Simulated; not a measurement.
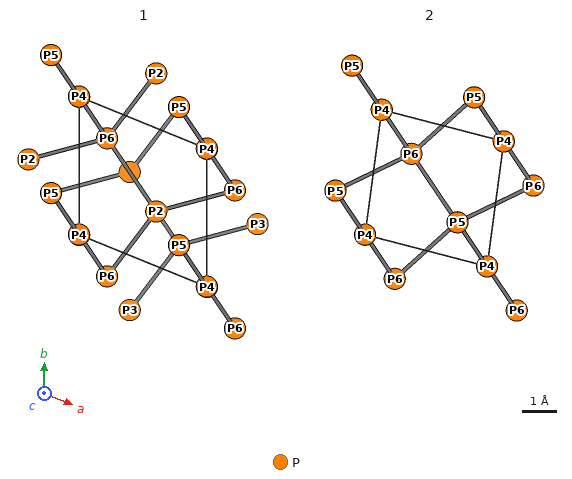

Two geometries of a crystal of P (a generated structure, set up in Cmc2_1) (coarse preliminary run), drawn at one scale. One is the start of a relaxation, the other its converged end. A ball-and-stick model of the cell of the calculation, seen along the c axis.

Computed with DFT PBE, scalar-relativistic, plane waves, PAW. Settings: plane-wave cutoff 420 eV; k-point mesh 4 × 4 × 4; occupations gaussian; smearing width 0.1 eV; no spin polarisation; cell and atoms relaxed; force threshold 0.04 eV/Å; at most 70 steps.

Which geometry has the lower energy?

Structure 2 is the relaxed one. The largest moves relative to the cell, 0.65 Å, are those of P atoms. The drawn cell changes as follows: a = b 4.125 → 3.767 Å (−8.7 %), c 7.246 → 7.001 Å (−3.4 %), γ 112.2° → 97.0°; the volume changes by −13.6 %. Among the contacts that change: P–P 3.268 → 2.367 Å, P–P 2.633 → 2.466 Å, P–P 2.433 → 2.523 Å, P–P 2.352 → 2.367 Å. Bond angles that change, for instance: P–P–P 142.1° → 163.8°, P–P–P 108.9° → 98.1°, P–P–P 78.0° → 84.5°. Within 0.06 Å the space group is Cmcm at the start and Cmmm at the end; at a tighter tolerance small leftover displacements or strains of the cell lower it. After 11 accepted moves (13 points after the start) the energy has fallen by 1.929 eV per cell of the calculation. The largest force component goes from 0.26 to 0.038 eV/Å. The pressure goes from −6.85 to 0.07 GPa. The line search rejected the trial step at point 10 of the run, counted from 0. The SCF was repeated once at an unchanged geometry on a basis and grid sized afresh for the cell, which shifted the energy by 1.3 meV per cell of the calculation at most. The run took 2.2 min on 1 thread of Arm Neoverse N1 (shared host), peak memory 0.32 GiB.

Limits of the set-up: the k-point mesh is coarse for a cell with partly filled bands.
